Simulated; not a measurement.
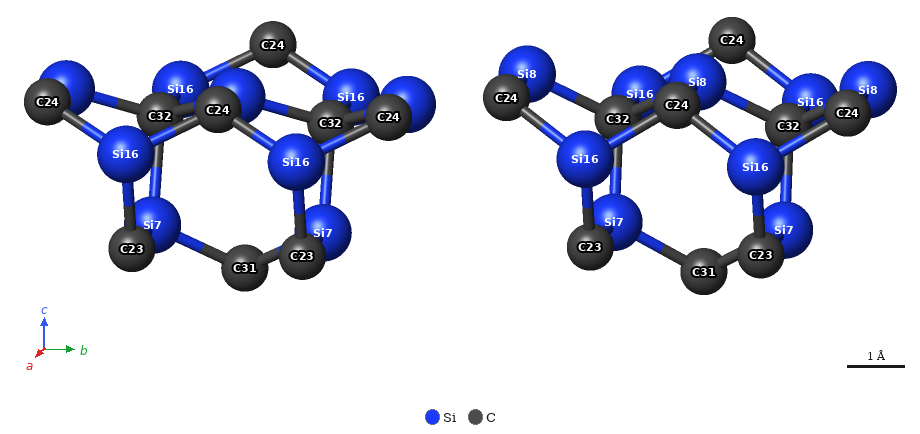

Two geometries of a slab of composition Si16C16, drawn at one scale. One is the start of a relaxation, the other its converged end. The picture is a ball-and-stick view of the atoms within 4.2 Å of the atom that moves most (axes of the 1 × 2 repeat of the cell, outlined in the plane, without the vacuum (origin shifted)), seen slightly off an axis.

Level of theory: DFT, PBEsol, PAW, plane waves. (plane-wave cutoff 420 eV; k-point mesh 4 × 6 × 1; no spin polarisation; atoms relaxed in a fixed cell; force threshold 0.03 eV/Å; at most 80 steps)

Q: Which one is relaxed?

A: The left one is the relaxed one. After 5 geometry steps the energy has fallen by 1.788 eV per cell of the calculation. The largest force component goes from 2.9 to 0.02 eV/Å. The largest moves relative to the structure's centre, 0.28 Å, are those of Si8 and Si9. Si8 goes at 31° to the normal (−c side). Largest moves by element: Si 0.28 Å, C 0.11 Å. The cell doesn't change. Some distances before and after: Si8–C24 1.931 → 1.733 Å, Si7–C32 1.849 → 1.958 Å, Si16–C24 1.899 → 1.820 Å, Si16–C23 1.858 → 1.931 Å. Among the angles between lasting bonds that change: Si7–C32–Si8 111.0° → 98.5°, Si7–C32–Si8 107.9° → 98.5°, C24–Si8–C32 109.4° → 117.7°.

Run time: a run of the calculation behind this (32 atoms in its input, 3 SCF iterations) took 4.4 s of wall time on one NVIDIA GB200 GPU, with 8 threads of Arm Neoverse V2. Launch command: `dft run in.yaml --threads 8 --pin off --max-ram 118750MiB --runs-dir r --events-out ev --progress --plain --backend cuda --devices 0, --max-vram 170GiB`. The host was shared, and the program was a development build.
